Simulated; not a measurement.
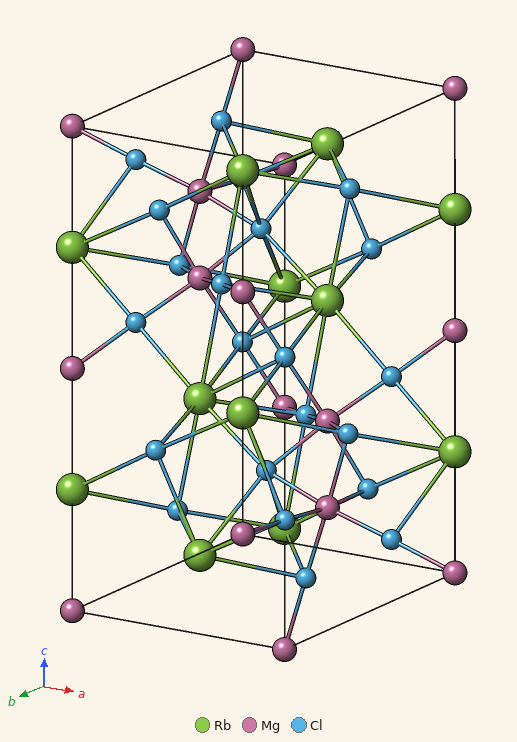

Structure drawing (ball-and-stick), viewed from a general direction. One conventional unit cell is outlined, and atoms on its boundary appear in each equivalent place.

The composition is RbMgCl$_{3}$.

Q: Give the coordination environment of Mg.

A: Each Mg has six Cl in an octahedral arrangement.

Q: How many neighbours does Cl have, and of what kind?

A: Each Cl has four Rb and two Mg in a distorted octahedral arrangement.

Q: How do the bonded atoms link up through the crystal?

A: The bonds build a three-dimensional framework.

The cell started as a structure as deposited in the Crystallography Open Database. The cell was then strained or its atoms displaced on purpose. The program was used for an electronic-structure calculation on it.

The run behind this (30 atoms in its input) took 24 s on 4 threads of Intel Xeon Platinum 8488C (Sapphire Rapids). The host was shared with other jobs. The program was a development build.
